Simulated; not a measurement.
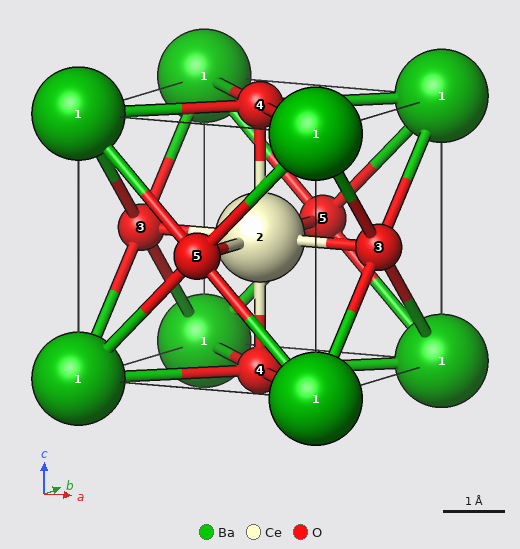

The starting point is a crystal of BaCeO3 (built on the perovskite type). The picture is a ball-and-stick view of the cell of the calculation, seen from a free direction.

Computed with DFT HSE06, scalar-relativistic, plane waves, PAW. (plane-wave cutoff 420 eV; k-point mesh 4 × 4 × 4; occupations gaussian; smearing width 0.05 eV; no spin polarisation)

Change: All lengths are scaled by −1.4 % (volume −4.0 %), the atoms keeping their fractional coordinates. No relaxation follows.

### What is the effect?

Among the bonded contacts that change: Ba–O 3.128 → 3.086 Å, Ce–O 2.212 → 2.182 Å. The space group stays Pm-3m (No. 221). It costs 12.0 meV per atom. The pressure goes from 0.0 to 5.7 GPa. All forces vanish by symmetry.

Drawn alike, the variant:

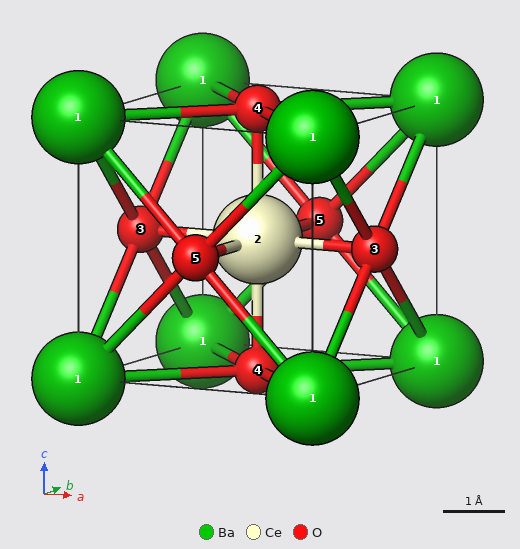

Run times: of two timed runs behind this (HSE06 single point; inputs of 5 atoms), the shorter took 20 s of wall time and the longer 21 s, on 4 threads of Arm Neoverse V2. The hosts were shared, and the program was a development build.
